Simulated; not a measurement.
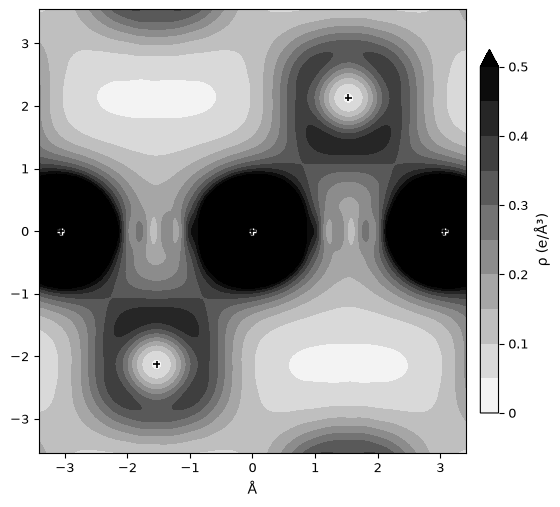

The valence charge density (pseudo) on a plane through atoms (crosses mark nuclei in the plane).

Computed with DFT, PBE, plane waves, PAW.

Candidates:
A. InAs, a = 5.68 Å, b = 5.68 Å, c = 5.68 Å, α = 90.00°, β = 90.00°, γ = 90.00°. Space group Fm-3m; started from the rocksalt prototype, which need not be the ambient phase; computed pressure about 2 GPa in this cell.
B. SiGe, a = 3.69 Å, b = 3.69 Å, c = 6.13 Å, α = 90.00°, β = 90.00°, γ = 120.00°. Space group P6₃/mmc; started from the NiAs prototype, which need not be the ambient phase.
C. NaI, a = 7.01 Å, b = 7.01 Å, c = 7.01 Å, α = 90.00°, β = 90.00°, γ = 90.00°. Space group F-43m; started from the zincblende prototype, which need not be the ambient phase; changed on purpose from its base cell (hydrostatic strain -1.1%).

**Which system is this?**

Candidate B: SiGe on the (110) plane of the conventional cell, which holds Ge and Si. Si–Ge (2.62 Å): the density is about 0.35 e/Å³ at the midpoint.

Timing: 3 timed runs behind this (PBE single point; inputs of 2 to 4 atoms) took 0.45 to 0.95 s of wall time each, on 4 threads (processor not recorded). Launch command: `dft run input.yaml --threads 4 --pin off --max-ram 3686MiB --backend cpu --events-out ev --progress --plain --runs-dir out`. The program was a development build.
